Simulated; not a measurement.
Consider Mg$_{2}$O$_{5}$.

```cif
data_structure
_symmetry_space_group_name_H-M 'P 1'
_symmetry_Int_Tables_number 1
_cell_length_a 4.2441
_cell_length_b 4.2441
_cell_length_c 7.6275
_cell_angle_alpha 90.000
_cell_angle_beta 90.000
_cell_angle_gamma 120.000
_cell_volume 118.98
loop_
_atom_site_label
_atom_site_type_symbol
_atom_site_fract_x
_atom_site_fract_y
_atom_site_fract_z
_atom_site_occupancy
Mg1 Mg 0.00000 0.00000 0.00000 1
Mg2 Mg 0.00000 0.00000 0.50000 1
O1 O 0.50000 0.00000 0.50000 1
O2 O 0.00000 0.50000 0.50000 1
O3 O 0.50000 0.50000 0.50000 1
O4 O 0.00000 0.00000 0.23905 1
O5 O 0.00000 0.00000 0.76095 1
```

Space group P6/mmm; a structure generated by program, which may or may not match a known phase; spin-polarised.

All numbers below come from DFT PBE, scalar-relativistic, plane waves, PAW.

Question: What can the converged valence pseudo-density, electron localisation function and spin density tell about the bonding?

Answer: Mg–O (1.82 Å): the density is about 0.65 e/Å³ at the midpoint; the ELF peaks at about 0.85 in the valence shell of O, 0.6 Å from its nucleus, and is about 0.40 at the midpoint.
Mg–O (1.99 Å): the density is about 0.42 e/Å³ at the midpoint; the ELF peaks at about 0.90 in the valence shell of O, 0.7 Å from its nucleus, and is about 0.35 at the midpoint.
The largest spin moments sit on O: +0.5 μB (×5) in one cell of 7 atoms: parallel main moments (a ferromagnetic arrangement) in this solution. The cell of the calculation (7 atoms) carries 2.9 μB of net spin moment.

Question: Does the calculation make it a metal, or give it a gap?

Answer: It is gapless in this calculation (a metal or semimetal).

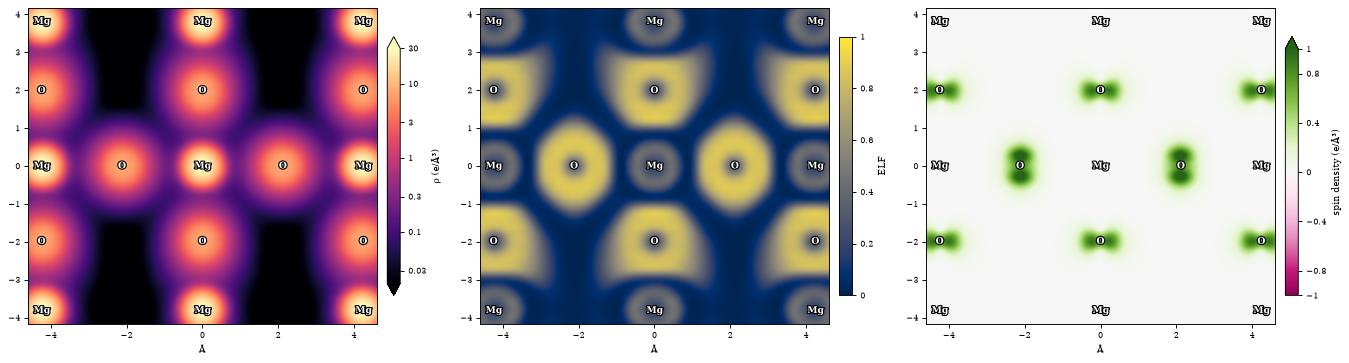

Computed valence pseudo-density, electron localisation function and spin density on the (010) plane of the conventional cell, in this order. 

In a PAW calculation such maps are meaningful between the atoms, not at the nuclei.

The PBE cell relaxation behind this (7 atoms in its input) needed 8.6 min of wall time on one thread of Arm Neoverse N1, with a peak memory of 0.66 GiB. Command: `dft run input.yaml --threads 1 --pin off --max-ram 2048MiB --backend cpu --events-out ev --progress --plain --runs-dir out`. The host was shared with other jobs. The program was a development build.
